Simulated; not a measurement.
Given this structure, the end point of a relaxation with DFT, BLYP, plane waves (420 eV) with PAW, scalar-relativistic; the starting structure was generated, so it need not be a known form of this composition, written in its standard cell:

```xyz
3
Lattice="4.0187 0.0000 0.0000 -2.0094 3.4803 0.0000 0.0000 0.0000 2.4797" Properties=species:S:1:pos:R:3 pbc="T T T"
Co    0.0000    0.0000    0.0000
Co    0.0000    2.3202    1.2399
Co    2.0094    1.1601    1.2399
```

What does the kinematic electron diffraction pattern along [102] look like at 200 kV (B = 0.5 Å²)?

Answer. The spots form a rectangular net whose two shortest vectors correspond to d = 3.48 Å and 1.56 Å, 90.0° apart. They are 0 -1 0 (itself too weak to see) and -2 1 1. The pattern has symmetry 2mm. Reflections such as 0 1 0, 0 2 0, 0 4 0 are allowed by the space group alone, but for these atoms absent or too weak to see.

Strongest reflections with d > 0.80 Å, one of each family (|F|² from tabulated Gaussian fits of the electron scattering factors, times a small damping for the curvature of the Ewald sphere):

```tsv
hkl	d (Å)	I (strongest = 100)
0 3 0	1.160	100
2 0 -1	1.424	74
2 1 -1	1.162	45
2 -1 -1	1.561	23
2 2 -1	0.931	6
```

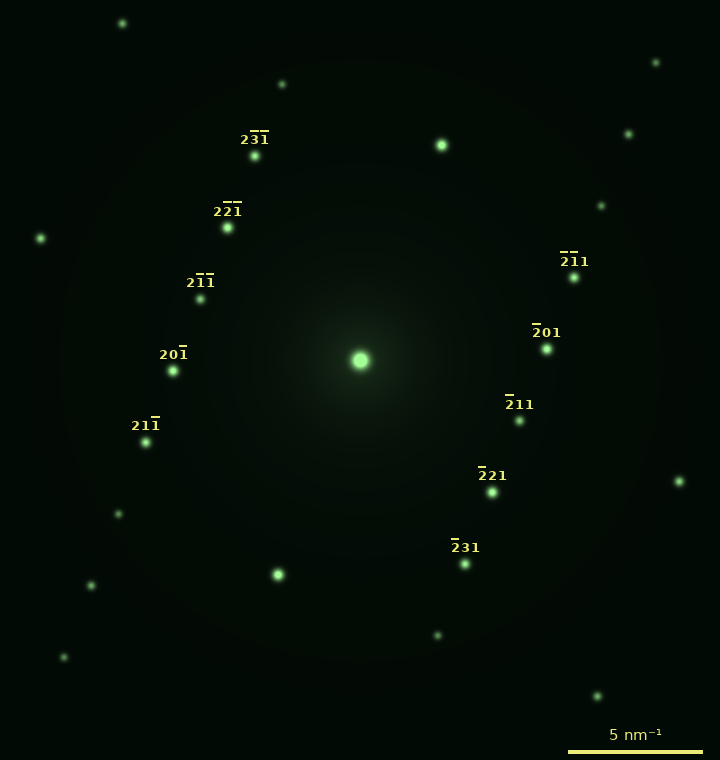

Calculated pattern, seen from the source side with [102] pointing towards the source.

Cost: the BLYP relaxation behind this (3 atoms in its input) took 59 s on 2 threads (processor not recorded). The program was a development build.
